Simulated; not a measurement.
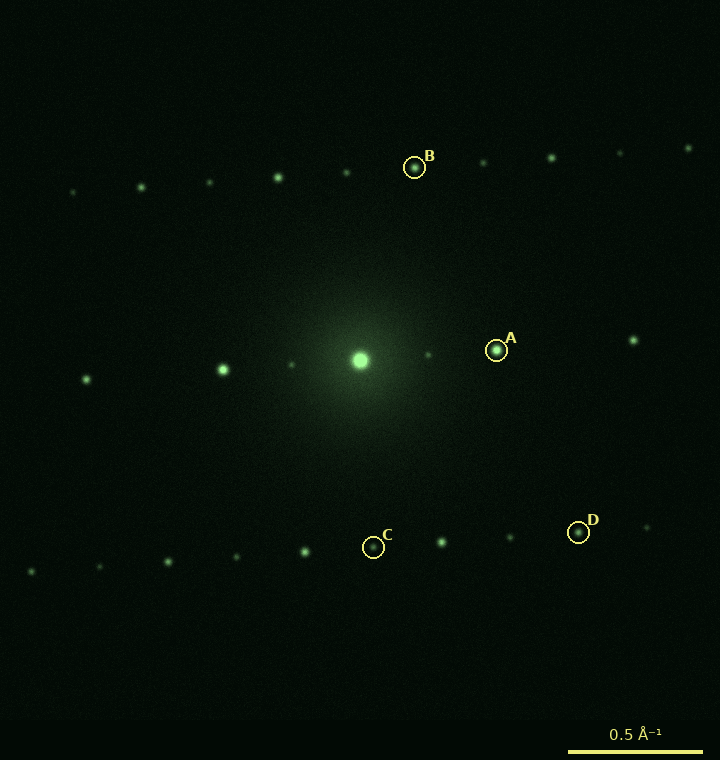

The pattern is a kinematic simulation for 200 kV electrons (no multiple scattering; isotropic B = 0.5 Å²). The zone axis points towards the electron source and the pattern is seen from the source side.

GdGe2, space group P6/mmm (No. 191), a = 4.34 Å, c = 3.89 Å (hexagonal axes). Structure: the input geometry of an electronic-structure calculation (not necessarily at equilibrium); the starting structure was generated, so it need not be a known form of this composition.

Spot A is indexed 0 0 -2 and spot B -1 3 -1.

Give hkl for C, D.

C = (1/2)A − B = 1 -3 0 (d = 1.421 Å). D = 2A − B = 1 -3 -3 (d = 0.958 Å).

Give [uvw].

The cross product of A and B is parallel to [310]; every spot obeys hu + kv + lw = 0.

What are the spacings of A and B and the angle between them?

d(A) = 1.945 Å, d(B) = 1.334 Å, and the angle is 69.9°.

Time and hardware: the run behind this (3 atoms in its input, 2 SCF iterations) took 24 s of wall time on 4 threads (processor not recorded). The program was a development build.
